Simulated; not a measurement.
Hg₂TeSe (space group P-4m2, No. 115): the input geometry of an electronic-structure calculation (not necessarily at equilibrium); the starting structure was generated, so it need not be a known form of this composition.

```
CELL_PARAMETERS angstrom
4.52172 0.00000 0.00000
0.00000 4.52172 0.00000
0.00000 0.00000 6.35616
ATOMIC_POSITIONS crystal
Se 0.00000 0.00000 0.00000
Hg 0.00000 0.50000 0.76546
Te 0.50000 0.50000 0.50000
Hg 0.50000 0.00000 0.23454
```

Bonds are taken as Hg–Se below 3 Å and Hg–Te below 3.2 Å. Atoms with one bond or none are removed and atoms with two bonds are replaced by edges, until no such atom is left.

What net does this leave?

The result is a uninodal 4-connected, three-periodic net: Se, Hg and Te are 4-connected nodes. It is the dia net, known from diamond, zinc blende and cristobalite. It is a single net, without interpenetration.

| node | links | point symbol | coordination sequence |
| --- | --- | --- | --- |
| Se, Hg and Te | 4 | 6⁶ | 4 12 24 42 64 92 124 162 204 252 |

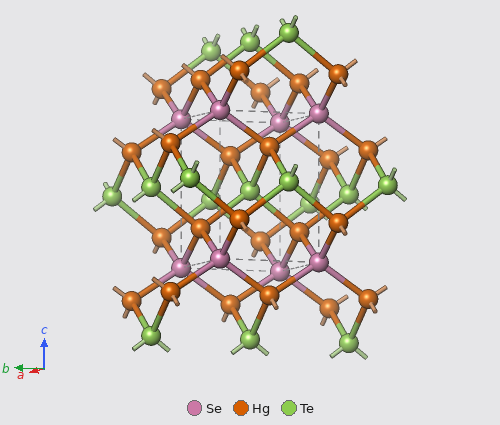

Nodes are coloured by element. Short stubs are edges that leave the cut-out.

Timing: the HSE06 single point behind this (4 atoms in its input) took 43 s on 4 threads of Arm Neoverse V1. The command was `dft run input.yaml --threads 4 --pin off --max-ram 3686MiB --backend cpu --events-out ev --progress --plain --runs-dir out`. The host was shared, and the program was a development build.
